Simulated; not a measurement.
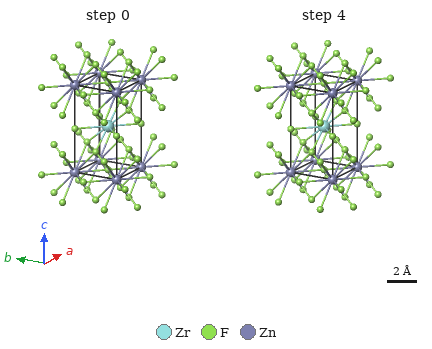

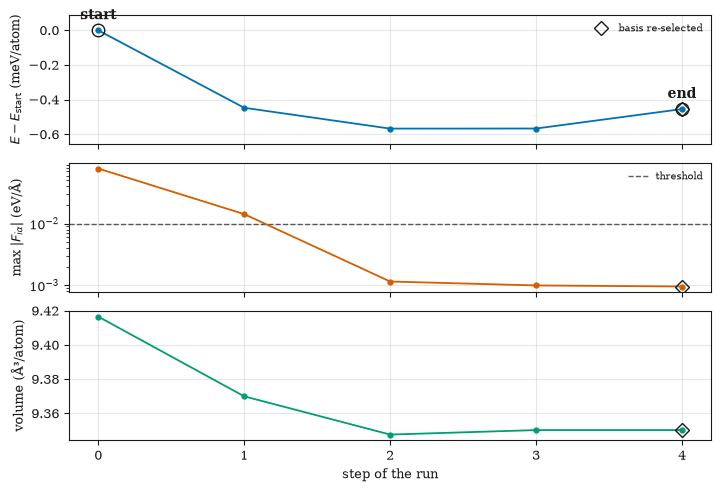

First and last geometry of a relaxation of a crystal of ZrZnF6 (built on the TaNbAl6-123 type type), with the history of the run. The picture is a ball-and-stick view of the cell of the calculation, seen from a free direction.

Level of theory: DFT, r2SCAN+rVV10, plane waves, PAW.

Input file:
```yaml
crystal:
  lattice:
    - [3.4181171274, 0.0, 0.0]
    - [0.0, 3.4181171274, 0.0]
    - [0.0, 0.0, 6.4477663412]
  atoms:
    - { symbol: Zr, position: [0.5, 0.5, 0.5] }
    - { symbol: F, position: [0.5, 0.5, 0.0] }
    - { symbol: F, position: [0.0, 0.0, 0.5] }
    - { symbol: F, position: [0.0, 0.5, 0.2759056722] }
    - { symbol: F, position: [0.5, 0.0, 0.7240943278] }
    - { symbol: F, position: [0.5, 0.0, 0.2759056722] }
    - { symbol: F, position: [0.0, 0.5, 0.7240943278] }
    - { symbol: Zn, position: [0.0, 0.0, 0.0] }
kpoints:
  mp_grid: { grid: [6, 6, 4] }
hamiltonian:
  xc: r2scan
  dispersion: rvv10
scf:
  occupations: { method: fermi_dirac, width: 0.03 }
relax:
  f_tol: 0.01
  cell: {}
  max_steps: 120
output:
  write_density: true
  write_potential: true
  elf: true
  volumetric_format: npy
```

Command:
```bash
dft run input.yaml --threads 4 --pin off --max-ram 4608MiB --backend cpu --events-out ev --progress --plain --runs-dir out
```

Q: Read the history and describe the run.

A: It converged. Over 3 accepted moves (4 points after the start) the energy falls by 0.5 meV per atom. The largest force component goes from 0.078 to 0.00096 eV/Å. The pressure goes from −0.60 to 0.01 GPa. At 1 point the geometry stayed and the basis and grid were re-selected for the new cell (energy shift of 0.1 meV per atom at most each time). The largest moves relative to the cell, 0.012 Å, are those of F4, F5, F6 and F7. F4 goes along −c. Zr and Zn stay in place. Cell: a = b 3.418 → 3.421 Å (+0.1 %), c 6.448 → 6.390 Å (−0.9 %). Volume −0.7 %. Some distances before and after: F4–Zn8 2.467 → 2.448 Å. The space group stays P4/mmm (No. 123).

Timing: the r2SCAN+rVV10 relaxation behind this (8 atoms in its input) took 72 s on 4 threads of Intel Xeon at 2.5 GHz (Skylake/Cascade Lake), with a peak memory of 0.74 GiB. The host was shared, and the program was a development build.
